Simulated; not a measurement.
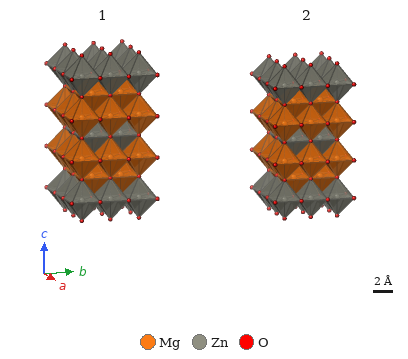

Two geometries of a crystal of Mg2ZnO3 (a generated structure, set up in I4/mmm) (coarse preliminary run), drawn at one scale. One is the start of a relaxation, the other its converged end. Style: polyhedral. Shown: the conventional cell (2 times the calculation's cell), repeated 2 × 2 × 1 with one cell outlined, slightly off an axis. Lengths and directions refer to the drawn axes.

The calculation used DFT PBE, scalar-relativistic, plane waves, PAW. Settings: plane-wave cutoff 420 eV; k-point mesh 8 × 8 × 8; occupations gaussian; smearing width 0.1 eV; no spin polarisation; cell and atoms relaxed; force threshold 0.04 eV/Å; at most 70 steps.

### Which one is relaxed?

Structure 2 is the relaxed one. The largest moves relative to the cell, 0.022 Å, are those of O atoms. Largest moves by element: O 0.022 Å, Mg 0.014 Å. Zn stays in place. The volume changes by −22.4 %, with a = b 3.294 → 3.030 Å (−8.0 %), c 13.977 → 12.826 Å (−8.2 %). Near-neighbour distances that change, for instance: Mg–O 2.329 → 2.124 Å, O–Zn 2.329 → 2.142 Å. The space group stays I4/mmm (No. 139). The energy falls by 1.518 eV per cell of the calculation in 5 accepted moves (7 points after the start). Largest force component: 0.27 eV/Å at the start, 0.0042 eV/Å at the end. Pressure: −22.86 GPa at the start and 0.00 GPa at the end. The SCF was repeated twice at an unchanged geometry on a basis and grid sized afresh for the cell, which shifted the energy by 20.0 meV per cell of the calculation at most. The run took 27 s on 1 thread of Intel(R) Xeon(R) 6975P-C (Granite Rapids), with other jobs on the host, peak memory 0.47 GiB.
